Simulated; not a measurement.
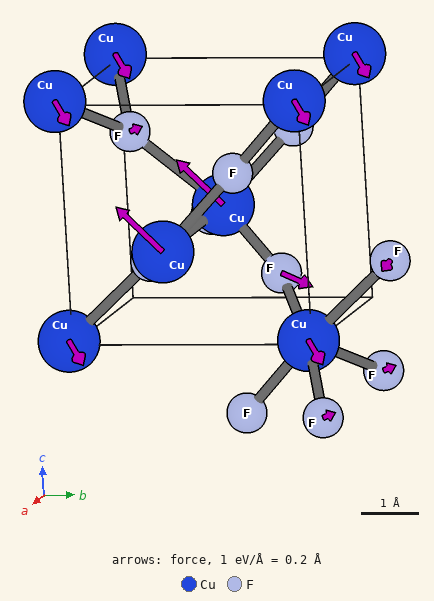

Starting geometry of solid CuF2 (a generated structure, set up in P1) with the computed forces as purple arrows. A ball-and-stick model of the cell of the calculation, seen slightly off an axis.

The start is a distorted structure.

Theory: DFT, PAW plane waves, r2SCAN.

The input:
```yaml
crystal:
  lattice:
    - [3.496636, -0.087846, 0.097316]
    - [-0.121296, 4.418153, 0.153029]
    - [0.704102, 0.139463, 4.634469]
  atoms:
    - { symbol: Cu, position: [0.983591, 0.982134, 0.012885], spin: 1.0 }
    - { symbol: Cu, position: [0.407202, 0.507703, 0.467272], spin: 1.0 }
    - { symbol: F, position: [0.936372, 0.330268, 0.33557] }
    - { symbol: F, position: [0.586343, 0.781368, 0.217014] }
    - { symbol: F, position: [0.00204, 0.711755, 0.715233] }
    - { symbol: F, position: [0.456058, 0.148827, 0.783279] }
kpoints:
  mp_grid: { grid: [5, 4, 4], shift: [0.0, 0.0, 0.5] }
magnetization:
  spin_polarized: true
scf:
  occupations: { method: fermi_dirac, width: 0.0841 }
  lower_state_search: "off"
hamiltonian:
  pseudopotentials: { kind: paw }
  xc: r2scan
basis:
  ecutwfc: 500
  fft_grid_basis: typed
relax:
  max_steps: 40
  cell: { p_target: 0.0 }
  f_tol: 0.03
output:
  forces: true
  stress: true
  eigenvalues: true
  bader: false
  populations: true
  elf: true
  write_potential: true
  volumetric_format: npy
  dos:
    e_range: [-12, 8]
    de: 0.05
    projected: { site_lists: { Cu: [Cu], F: [F] } }
checkpoint:
  read: saved_state
```

Run as
```bash
dft run input.yaml --threads 2 --pin off --max-ram 4096MiB --backend cpu --events-out ev --progress --plain --runs-dir out
```

Q: Is this structure relaxed? If not, where do the atoms go?

A: It isn't relaxed: the largest force vector, on Cu2, is 5.91 eV/Å. The final displacements follow the starting forces only in part (cosine between the two patterns 0.58). Over 7 accepted moves (8 points after the start) the energy falls by 272 meV per atom. The largest force component goes from 4.2 to 0.0036 eV/Å. The pressure goes from 6.94 to −0.02 GPa. At 1 point the geometry stayed and the basis and grid were re-selected for the new cell (energy shift of 0.5 meV per atom at most each time). Cu2 moves most relative to the cell: 0.32 Å roughly along [3 −1 2]. Largest moves by element: Cu 0.32 Å, F 0.24 Å. The volume changes by −3.1 %, with a 3.499 → 3.346 Å (−4.4 %), b 4.422 → 4.522 Å (+2.2 %), c 4.690 → 4.600 Å (−1.9 %), α 86.6° → 90.0°, β 79.8° → 82.1°, γ 93.0° → 90.0°. Among the contacts that change: Cu2–F3 1.999 → 2.350 Å, Cu2–F5 2.699 → 2.350 Å, Cu1–F3 2.215 → 1.899 Å, Cu1–F4 2.638 → 2.349 Å. Bond angles that change, for instance: F4–Cu2–F6 153.6° → 180.0°, F3–Cu2–F5 158.2° → 180.0°, Cu1–F4–Cu2 149.1° → 132.0°. The space group (tolerance 0.01 Å) goes from P1 (No. 1) to P2_1/c (No. 14). The program noted that the starting moments weren't kept.

Time and hardware: the run behind this (6 atoms in its input) took 8.8 min of wall time on 2 threads (processor not recorded). The program was a development build.
